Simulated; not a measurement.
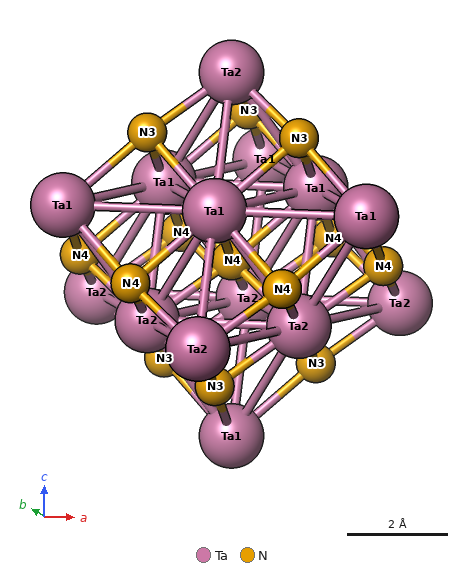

Starting structure of solid TaN (a generated structure, set up in R-3m) (coarse preliminary run). The picture is a ball-and-stick view of the atoms within 4.2 Å of the atom that moves most (axes of the conventional cell (3 times the calculation's cell)), seen slightly off an axis. Lengths and directions refer to the drawn axes.

The calculation used DFT PBE, scalar-relativistic, plane waves, PAW.

The input:
```yaml
crystal:
  lattice:
    - [1.55136202, 0.89567928, 4.96309988]
    - [-1.55136202, 0.89567928, 4.96309988]
    - [0.0, -1.79135856, 4.96309988]
  atoms:
    - { symbol: Ta, position: [0.5, 0.5, 0.5] }
    - { symbol: Ta, position: [0.0, 0.0, 0.0] }
    - { symbol: "N", position: [0.25861124, 0.25861124, 0.25861124] }
    - { symbol: "N", position: [0.74138876, 0.74138876, 0.74138876] }
basis:
  ecutwfc: 420
kpoints:
  mp_grid: { grid: [6, 6, 6] }
hamiltonian:
  xc: pbe
scf:
  occupations: { method: gaussian, width: 0.1 }
  lower_state_search: "off"
output:
  forces: true
  stress: true
  eigenvalues: true
relax:
  adjacent_minimum: "off"
  f_tol: 0.04
  max_steps: 70
  cell: { stress_tol: 0.4 }
```

Run as
```bash
dft run input.yaml --threads 1 --pin off --max-ram 2560MiB --backend cpu --events-out ev --progress --plain --runs-dir out
```

**Where does the relaxation end?**

The largest moves relative to the cell, 0.13 Å, are those of N3 and N4. N4 goes along +c. Ta stays in place. The volume changes by +4.1 %, with a = b 3.103 → 3.144 Å (+1.3 %), c 14.889 → 15.106 Å (+1.5 %). Among the contacts that change: Ta2–N3 2.109 → 2.209 Å, Ta1–N3 2.255 → 2.209 Å, Ta1–Ta2 3.061 → 3.104 Å, Ta1–Ta1 3.103 → 3.144 Å. Among the angles between lasting bonds that change: Ta1–N4–Ta2 174.5° → 180.0°, Ta2–N4–Ta2 94.7° → 90.7°, Ta1–N4–Ta1 87.0° → 90.7°. The space group, which depends on the tolerance, stays R-3m (No. 166). After 4 accepted moves (6 points after the start) the energy has fallen by 0.307 eV per cell of the calculation. Largest force component: 1.9 eV/Å at the start, under 0.0001 eV/Å at the end. The pressure goes from 17.77 to 0.01 GPa. The SCF was repeated twice at an unchanged geometry on a basis and grid sized afresh for the cell, which shifted the energy by 6.6 meV per cell of the calculation at most.

The structure at the end:

```
CELL_PARAMETERS angstrom
1.57178 0.90747 5.03527
-1.57178 0.90747 5.03527
0.00000 -1.81494 5.03527
ATOMIC_POSITIONS crystal
Ta 0.50000 0.50000 0.50000
Ta 0.00000 0.00000 0.00000
N 0.25000 0.25000 0.25000
N 0.75000 0.75000 0.75000
```

The end point in the same view:

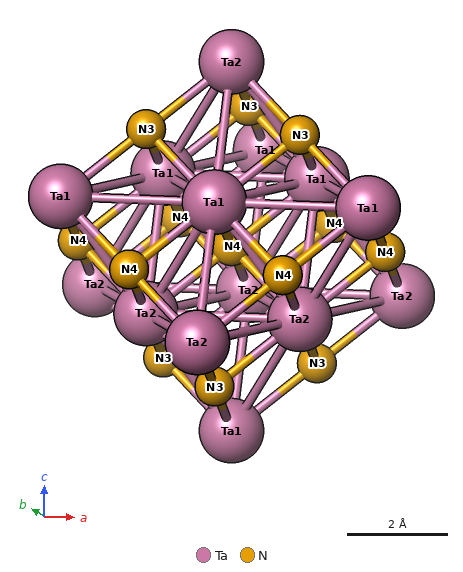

Cost: the PBE cell relaxation behind this (4 atoms in its input) took 14 s on one thread of Arm Neoverse V1, with a peak memory of 0.33 GiB. The host was shared with other jobs. The program was a development build.
